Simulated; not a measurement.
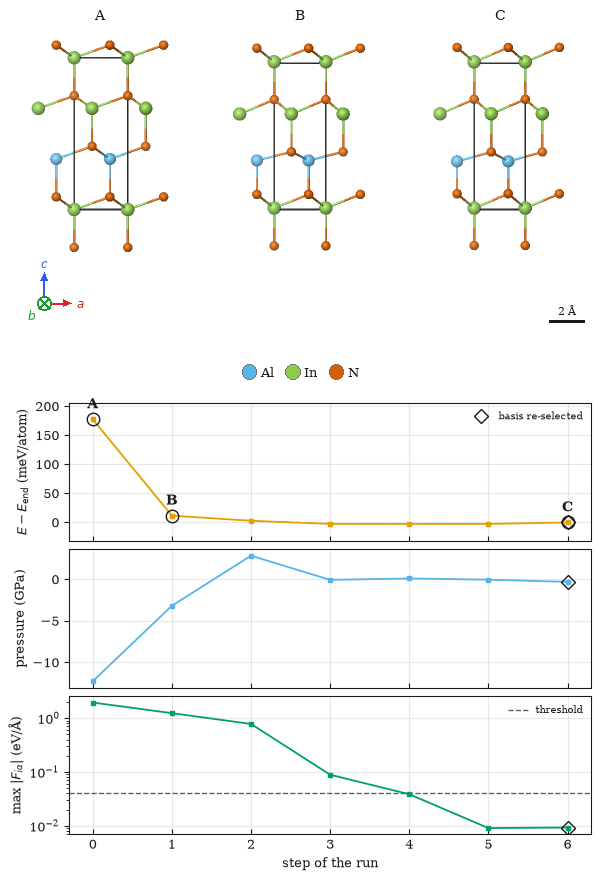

Frames of a relaxation of a crystal of AlIn2N3 (a generated structure, set up in P3m1) (coarse preliminary run), marked on the history of the run. Style: ball-and-stick. Shown: the cell of the calculation, along the b axis.

The calculation used DFT PBE, scalar-relativistic, plane waves, PAW.

Input file:
```yaml
crystal:
  lattice:
    - [3.58193586, 0.0, 0.0]
    - [-1.79096793, 3.10204745, 0.0]
    - [0.0, 0.0, 8.77391515]
  atoms:
    - { symbol: Al, position: [0.66666667, 0.33333333, 0.33333333] }
    - { symbol: In, position: [0.0, 0.0, 0.0] }
    - { symbol: In, position: [0.33333333, 0.66666667, 0.66666667] }
    - { symbol: "N", position: [0.0, 0.0, 0.75] }
    - { symbol: "N", position: [0.33333333, 0.66666667, 0.41666667] }
    - { symbol: "N", position: [0.66666667, 0.33333333, 0.08333333] }
basis:
  ecutwfc: 420
kpoints:
  mp_grid: { grid: [6, 6, 2] }
hamiltonian:
  xc: pbe
scf:
  occupations: { method: gaussian, width: 0.1 }
  lower_state_search: "off"
output:
  forces: true
  stress: true
  eigenvalues: true
relax:
  adjacent_minimum: "off"
  f_tol: 0.04
  max_steps: 70
  cell: { stress_tol: 0.4 }
```

Run as
```bash
dft run input.yaml --threads 1 --pin off --max-ram 2560MiB --backend cpu --events-out ev --progress --plain --runs-dir out
```

Q: Describe the path.

A: The largest move relative to the cell is that of N6, 0.21 Å along +c. Largest moves by element: N 0.21 Å, In 0.10 Å, Al 0.03 Å. The drawn cell changes as follows: a = b 3.582 → 3.413 Å (−4.7 %), c 8.774 → 8.454 Å (−3.6 %); the volume changes by −12.5 %. Some distances before and after: Al1–N6 2.193 → 1.875 Å, Al1–N5 2.193 → 2.043 Å, In2–N6 2.193 → 2.139 Å, In2–N4 2.193 → 2.162 Å. Among the angles between lasting bonds that change: N5–Al1–N6 109.5° → 105.3°, Al1–N5–In3 109.5° → 105.3°, Al1–N5–Al1 109.5° → 113.3°. The space group stays P3m1 (No. 156). Over 5 accepted moves (6 points after the start) the energy falls by 177 meV per atom. Largest force component: 1.9 eV/Å at the start, 0.0093 eV/Å at the end. Pressure: −12.26 GPa at the start and −0.30 GPa at the end. At 1 point the geometry stayed and the basis and grid were re-selected for the new cell (energy shift of 2.6 meV per atom at most each time). Energy changes below include the shifts from bases selected anew. From step 0 to 1: N5 moves most (0.19 Å), volume −10.5 %, energy −166 meV per atom. From step 1 to 6: Al1 moves most (0.05 Å), volume −2.3 %, energy −11.6 meV per atom.

| step | E − E(0), meV/atom | largest force component, eV/Å | pressure, GPa | volume, Å³/atom | note |
| --- | --- | --- | --- | --- | --- |
| 0 | 0.00 | 1.9487 | -12.26 | 16.248 |  |
| 1 | -165.84 | 1.2369 | -3.17 | 14.547 |  |
| 2 | -174.62 | 0.7794 | 2.85 | 13.964 |  |
| 3 | -179.99 | 0.0889 | -0.05 | 14.215 |  |
| 4 | -180.06 | 0.0386 | 0.11 | 14.204 |  |
| 5 | -180.10 | 0.0091 | -0.03 | 14.215 |  |
| 6 | -177.49 | 0.0093 | -0.30 | 14.215 | same geometry, new basis |

Time and hardware: the PBE cell relaxation behind this (6 atoms in its input) took 63 s (wall time) on one thread of AMD EPYC (Zen 3), with a peak memory of 0.36 GiB. The host was shared, and the program was a development build.
